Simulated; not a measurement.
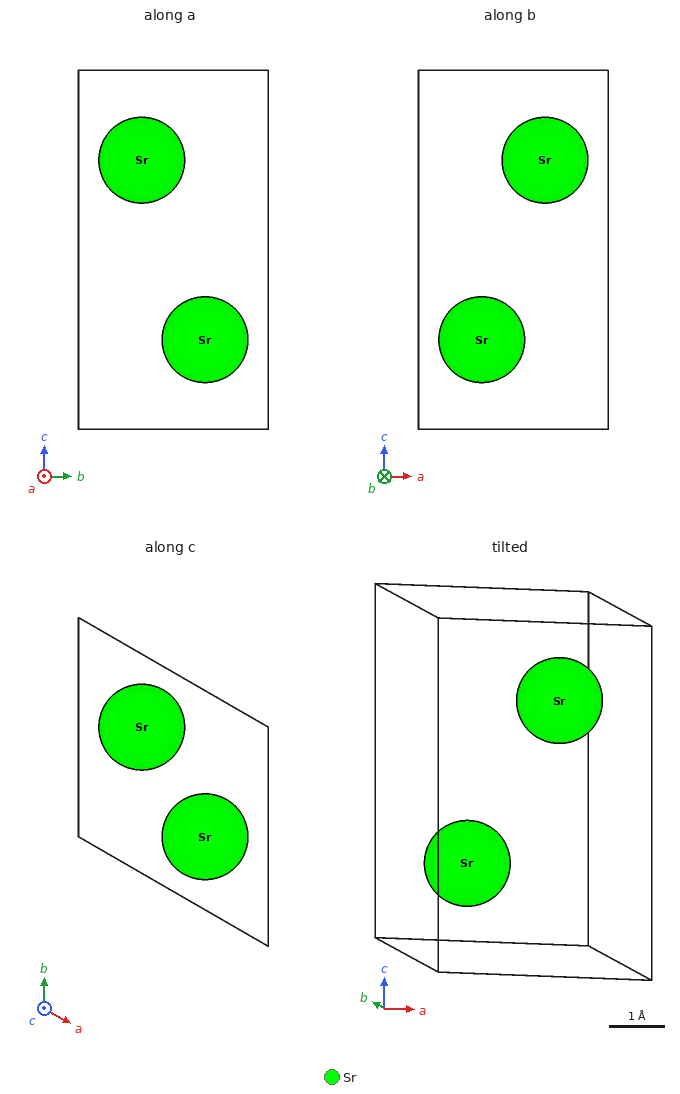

The image is a spheres-only drawing of a crystal, viewed along the a axis, along the b axis, along the c axis and slightly off an axis. The lines enclose the conventional unit cell; boundary atoms appear with their images.

Lattice parameters: a = 3.991 Å, b = 3.991 Å, c = 6.537 Å, α = 90.00°, β = 90.00°, γ = 120.00°.

> Convert the drawing into a table of Wyckoff sites.

Space group P6_3/mmc (No. 194).
```
atom  site       x       y       z
  Sr    2c  0.3333  0.6667  0.2500
```

The model was built from a structure type filled with this element by a generator (whether the element takes this form wasn't checked). Earlier steps of the study may have refined or changed the cell and positions. It was run through an electronic-structure code as a DFT input.

Time and hardware: the run behind this (2 atoms in its input) needed 1.8 s of wall time on 2 threads of Intel Xeon Platinum 8259CL (Skylake/Cascade Lake). The host was shared with other jobs. The program was a development build.
